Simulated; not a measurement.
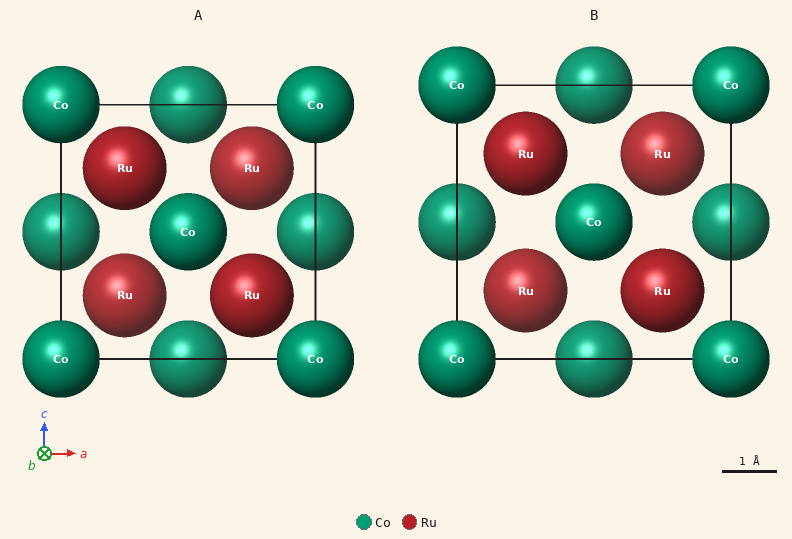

Two geometries of crystalline CoRu (a generated structure, set up in F-43m) (coarse preliminary run), drawn at one scale. One is the start of a relaxation, the other its converged end. A spheres-only model of the conventional cell (4 times the calculation's cell), seen along the b axis. Lengths and directions refer to the drawn axes.

These are results of DFT PBE, scalar-relativistic, plane waves, PAW, not measurements. Settings: plane-wave cutoff 420 eV; k-point mesh 6 × 6 × 6; occupations gaussian; smearing width 0.1 eV; collinear spin; cell and atoms relaxed; force threshold 0.04 eV/Å; at most 70 steps.

Q: Which of the two is the end point?

A: Structure B is the relaxed one. The atoms keep their places relative to the cell (all moves are under 0.005 Å). The drawn cell changes as follows: a = b = c 4.784 → 5.150 Å (+7.7 %); the volume changes by +24.8 %. Some distances before and after: Co–Ru 2.071 → 2.230 Å. The space group stays F-43m (No. 216). The energy falls by 503 meV per atom in 4 accepted moves (6 points after the start). All forces vanish by symmetry, so only the cell relaxes. The pressure goes from 58.09 to 0.25 GPa. At 2 points the geometry stayed and the basis and grid were re-selected for the new cell (energy shift of 12.8 meV per atom at most each time). The program noted that the starting moments weren't kept.

The PBE cell relaxation behind this (2 atoms in its input) took 59 s of wall time on one thread of Intel Xeon at 2.5 GHz (Skylake/Cascade Lake), with a peak memory of 0.34 GiB. Launch command: `dft run input.yaml --threads 1 --pin off --max-ram 2560MiB --backend cpu --events-out ev --progress --plain --runs-dir out`. The host was shared, and the program was a development build.
